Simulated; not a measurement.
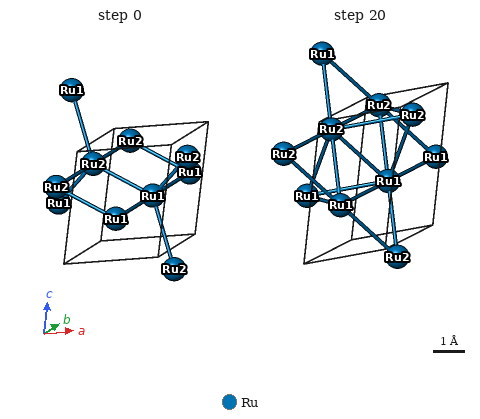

The structure of a crystal of Ru (built on the random type) (coarse preliminary run) before (left) and after (right) a relaxation, at one scale.

A ball-and-stick model of the cell of the calculation, seen slightly off an axis.

Case: random cell without symmetry.

Level of theory: DFT PBE, scalar-relativistic, plane waves, PAW. (plane-wave cutoff 420 eV; k-point mesh 6 × 6 × 6; occupations gaussian; smearing width 0.1 eV; no spin polarisation; cell and atoms relaxed; force threshold 0.04 eV/Å; at most 70 steps)

> Describe what moved and what it gained.

The energy falls by 3194 meV per atom in 17 accepted moves (20 points after the start). Largest force component: 15 eV/Å at the start, 0.00057 eV/Å at the end. Pressure: 91.61 GPa at the start and −0.36 GPa at the end. The line search rejected the trial step at point 11 of the run, counted from 0. At 2 points the geometry stayed and the basis and grid were re-selected for the new cell (energy shift of 45.6 meV per atom at most each time). The largest moves relative to the cell, 0.59 Å, are those of Ru1 and Ru2. Ru1 goes along [−1 3 −1]. The drawn cell changes as follows: a 3.261 → 2.706 Å (−17.0 %), b 2.815 → 2.706 Å (−3.9 %), c 3.673 → 4.649 Å (+26.6 %), α 74.0° → 73.1°, β 78.8° → 73.1°, γ 83.0° → 60.0°; the volume changes by −12.5 %. Among the contacts that change: Ru1–Ru1 4.039 → 2.706 Å, Ru1–Ru2 3.840 → 2.690 Å, Ru1–Ru2 (another image) 1.779 → 2.689 Å, Ru1–Ru2 (another image) 3.551 → 2.689 Å. New near contacts form: Ru1–Ru2 (3.55 → 2.69 Å), Ru1–Ru2 (3.84 → 2.69 Å). Among the angles between lasting bonds that change: Ru1–Ru2–Ru1 107.2° → 60.4°, Ru1–Ru2–Ru2 91.8° → 120.2°, Ru1–Ru2–Ru2 88.2° → 59.8°. The space group (tolerance 0.01 Å) goes from P-1 (No. 2) to R-3m (No. 166). The run took of the order of 70 core-seconds on a shared host.

Limits of the set-up: the k-point mesh may be coarse for a cell with partly filled bands.
